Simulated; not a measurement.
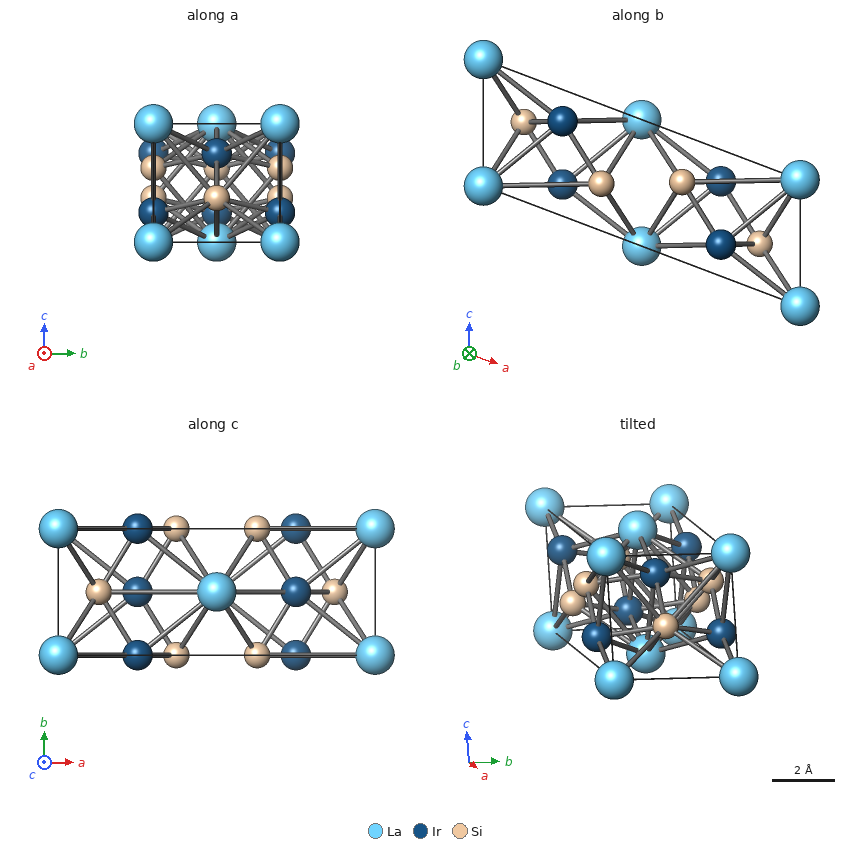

View along the a axis, along the b axis, along the c axis and slightly off an axis, drawn as a ball-and-stick model. Lines trace the edges of the conventional unit cell.

Lattice parameters: a = 11.0877 Å, b = 4.1415 Å, c = 4.1417 Å, α = 90.000°, β = 110.783°, γ = 90.000°.

> Turn the picture into a CIF with its space group and independent sites, with free fractional coordinates to two decimals.

```cif
data_structure
_symmetry_space_group_name_H-M 'C 2/m'
_symmetry_Int_Tables_number 12
_cell_length_a 11.0877
_cell_length_b 4.1415
_cell_length_c 4.1417
_cell_angle_alpha 90.000
_cell_angle_beta 110.783
_cell_angle_gamma 90.000
_cell_volume 177.81
loop_
_atom_site_label
_atom_site_type_symbol
_atom_site_symmetry_multiplicity
_atom_site_Wyckoff_symbol
_atom_site_fract_x
_atom_site_fract_y
_atom_site_fract_z
_atom_site_occupancy
La1 La 2 a 0.00 0.00 0.00 1
Ir1 Ir 4 i 0.75 0.50 0.75 1
Si1 Si 4 i 0.63 0.00 0.63 1
```

The cell started as a structure type known for this compound. The cell was then strained or its atoms displaced on purpose. It was the input of a calculation with the program.

A run of the PBE single point behind this (5 atoms in its input) took 18 s on 4 threads of AMD EPYC (Zen 3), with a peak memory of 0.87 GiB. The command was `dft run input.yaml --threads 4 --pin off --max-ram 8192MiB --backend cpu --events-out ev --progress --plain --runs-dir out`. The host was shared, so the time is rough. The program was a development build.
